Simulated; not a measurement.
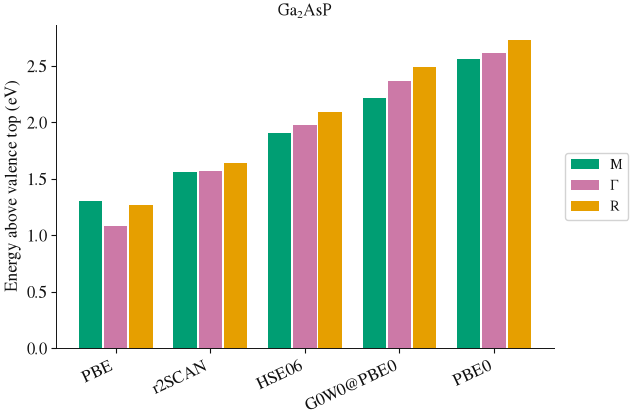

Lowest conduction level at each named k point, counted from the valence-band top at Γ, by several methods on one cell of Ga$_{2}$AsP (ordered alloy on zincblende lattice), space group P-4m2 (No. 115), 4 atoms in the cell, relaxed with r2SCAN; a = 3.931 Å, c = 5.553 Å (tetragonal axes). All runs are without spin-orbit coupling and carry no moments.

```
   method  program  M (eV)  Γ (eV)  R (eV)
      PBE  unnamed    1.30    1.08    1.27
   r2SCAN  unnamed    1.56    1.57    1.64
    HSE06  unnamed    1.91    1.98    2.09
G0W0@PBE0  unnamed    2.22    2.37    2.49
     PBE0  unnamed    2.56    2.61    2.73
```

### Estimate the G0W0@r2SCAN values. It was run as: r2SCAN, built-in PAW set, 4×4×4 k mesh, 500 eV cutoff, fixed occupations, G0W0 with empty bands 470, screening cutoff 180 eV and frequency treatment contour deformation.

It starts from r2SCAN, whose row gives 1.56 eV at M. G0W0@r2SCAN gives 1.91 eV at M, 2.03 eV at Γ and 2.14 eV at R, which is +0.35 eV from r2SCAN at M.

### Does G0W0@r2SCAN shift these levels rigidly from r2SCAN?

The shifts are +0.35 eV at M, +0.46 eV at Γ and +0.50 eV at R, and at points that aren't plotted +0.50 eV (Z): over the named points that both runs hold, a spread of 0.15 eV on a mean of 0.45 eV, so one shift describes them only roughly.

### How do the methods rank at M?

From low to high: PBE 1.30, r2SCAN 1.56, G0W0@r2SCAN 1.91, HSE06 1.91, G0W0@PBE0 2.22, PBE0 2.56 eV. Too close to rank are G0W0@r2SCAN against HSE06 (different cutoffs).

Settings. PBE: built-in PAW set, 6×6×6 k mesh, 420 eV cutoff, Fermi-Dirac smearing of 0.02 eV. r2SCAN: built-in PAW set, 6×6×6 k mesh, 500 eV cutoff, fixed occupations. HSE06: built-in PAW set, 4×4×4 k mesh, 420 eV cutoff, fixed occupations. G0W0@PBE0: PBE0, built-in PAW set, 4×4×4 k mesh, 420 eV cutoff, fixed occupations, G0W0 with empty bands 470, screening cutoff 180 eV and frequency treatment contour deformation. PBE0: built-in PAW set, 4×4×4 k mesh, 420 eV cutoff, fixed occupations.

These are six of the 8 methods that were run on this cell. Spin-orbit coupling is left out, which matters for As. The cell was built by a generator and needn't be a form met in nature. r2SCAN, G0W0@r2SCAN, HSE06, G0W0@PBE0 and PBE0: the PAW data sets were made with another functional. LDA, GGA and most meta-GGA functionals understate gaps. G0W0@r2SCAN and G0W0@PBE0: the filled d shell of Ga makes GW gaps converge slowly, so they lie under their value at the basis limit. G0W0@r2SCAN and G0W0@PBE0: the k mesh is thin for GW. HSE06 and PBE0: the k mesh is thin for exact exchange. The GW values are at finite bands, cutoffs and mesh, short of the basis limit.

Run times: 6 timed runs behind this (inputs of 4 atoms) took 21 s to 2.9 min of wall time each (median 52 s), on 2 threads of AMD EPYC 7R13 (Zen 3) or Arm Neoverse N1, plus one NVIDIA H100 GPU for 2 of the runs. Among them: PBE band structure, 21 s on 2 threads; r2SCAN single point, 27 s on 2 threads; HSE06 single point, 2.6 min on 2 threads; PBE0 single point, 2.9 min on 2 threads. Launch command of the longest: `dft run input.yaml --threads 2 --pin off --max-ram 2211MiB --backend cpu --events-out ev --progress --plain --runs-dir out`. The times give a sense of scale, and aren't a controlled comparison. The hosts were shared, and the program was a development build.
